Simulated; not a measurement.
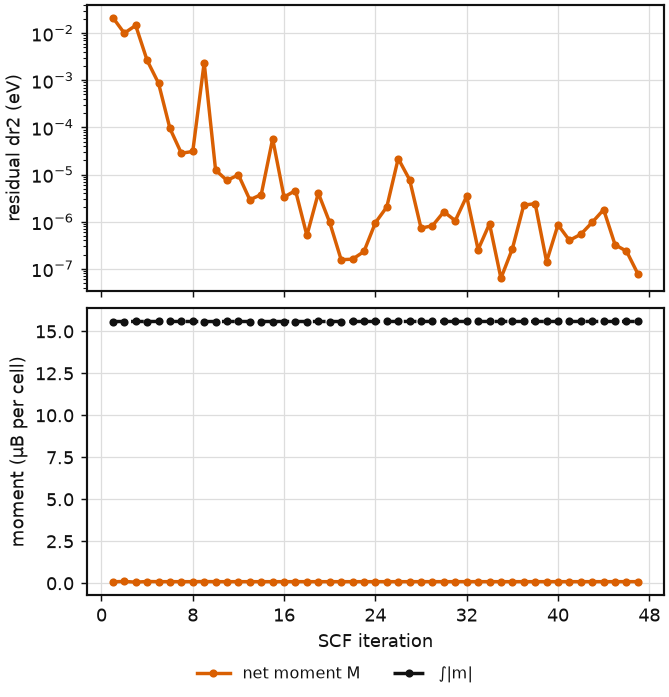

The plot shows the SCF iterations of a calculation: density residual dr2, magnetic moments. The run starts from the density of an earlier run. dr2 is the charge part; the magnetisation has a residual of its own.

HoN (P1, 8 atoms in the cell); DFT, PAW plane waves, PBE; cutoff 420 eV, 4×4×4 k-mesh, Fermi–Dirac smearing of 0.1 eV, collinear spins.

How did this run end?

Answer. It converged, after 47 iterations. The residual falls unevenly and jumps up by a factor of two or more 11 times on the way down, most sharply at step 9 (by a factor of about 80). The program keeps the magnetisation out of the quasi-Newton mixer until iteration 7 and then restarts the mixer with it. The state reached needn't be the lowest one.

What is the residual at the start and at the end?

Answer. It starts near 0.02 and ends near 8 × 10⁻⁸ eV.

How do the moments develop?

Answer. The net moment goes from 0.09 to 0.10 μB per cell. ∫|m| ends at 15.6 μB, so the local moments cancel.

The run behind this (8 atoms in its input) took 3.5 min on one thread (processor not recorded). The program was a development build.
